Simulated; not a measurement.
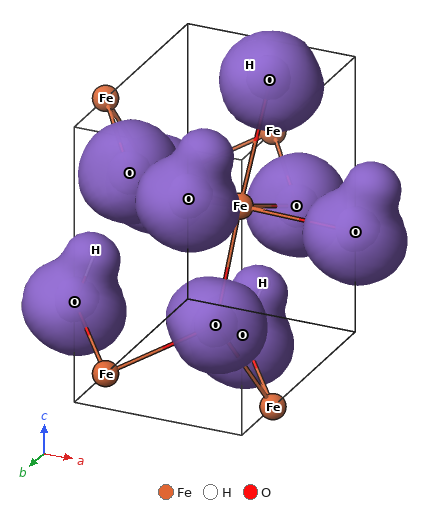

The picture shows: FeHO$_{2}$. Isosurface of the ELF at 0.7 (purple), seen at an oblique angle. Core shells and regions of very low density are left out. Sticks mark near contacts.

Space group Pmn2₁; a generated structure, not necessarily the stable one; the SCF solution may not be the lowest one; Hubbard U of 5.3 eV on Fe d only; the program warned that another magnetic order may lie lower; spin-polarised.

Theory: DFT PBE+U, scalar-relativistic, plane waves, PAW.

In a PAW calculation such maps are meaningful between the atoms, not at the nuclei.

> Identify the bonds, lone pairs and shells in this picture.

The ELF exceeds this value in two regions wrapped around O (the valence shell of each) and two joined regions spread over several atoms (H, O), in which their bonds and any lone pairs are merged, counted in one cell of 8 atoms. Regions shared between cells count once. Profiles from the grid: O–H (1.02 Å): the ELF climbs to about 0.95 towards the hydrogen, as it does in any bond to H: a covalent bond by its length. Fe–O (2.01 Å): the ELF peaks at about 0.85 in the valence shell of O, 0.6 Å from its nucleus, and is about 0.20 at the midpoint; no shared electron pair shows on this line.

> Which magnetic arrangement did the calculation end in?

Parallel moments (a ferromagnetic arrangement) in this solution; site moments Fe: +4.0 μB (×2) in one cell of 8 atoms, with smaller moments on O (up to +0.29 μB).

A run of the PBE+U cell relaxation behind this (8 atoms in its input) took 41 s on 4 threads of Intel Xeon Platinum 8488C (Sapphire Rapids), with a peak memory of 0.83 GiB. Launch command: `dft run input.yaml --threads 4 --pin off --max-ram 10240MiB --backend cpu --events-out ev --progress --plain --runs-dir out`. The host was shared with other jobs. The program was a development build.
